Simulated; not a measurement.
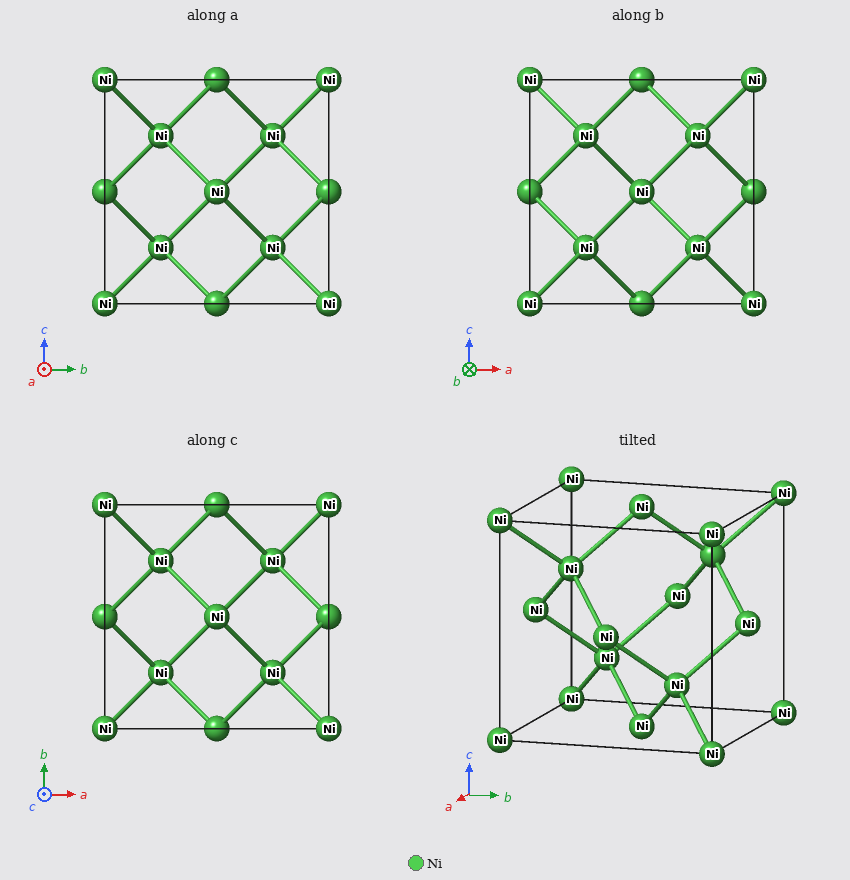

Crystal structure, ball-and-stick style, seen along the a axis, along the b axis, along the c axis and slightly off an axis. One conventional unit cell is framed, with atoms on its boundary repeated.

Lattice parameters: a = 5.297 Å, b = 5.297 Å, c = 5.297 Å, α = 90.00°, β = 90.00°, γ = 90.00°. Put a along x and b in the xy plane.

Give the structure in the form of a POSCAR file.

Answer.
```
Ni
1.0
     5.297    0.000    0.000
     0.000    5.297    0.000
     0.000    0.000    5.297
Ni
8
Direct
  0.7500 0.7500 0.2500
  0.0000 0.5000 0.5000
  0.7500 0.2500 0.7500
  0.0000 0.0000 0.0000
  0.2500 0.7500 0.7500
  0.5000 0.5000 0.0000
  0.2500 0.2500 0.2500
  0.5000 0.0000 0.5000
```

The structure comes from a structure type filled with this element by a generator (whether the element takes this form wasn't checked). Earlier steps of the study may have refined or changed the cell and positions. It was the input of a calculation with the program.

At this level of theory the cell isn't at rest (stretched, at -8 GPa), so its distances can differ from those at equilibrium, the more so the softer the solid.

The PBE equation of state behind this (2 atoms in its input) took 34 s of wall time on one thread (processor not recorded). The program was a development build.
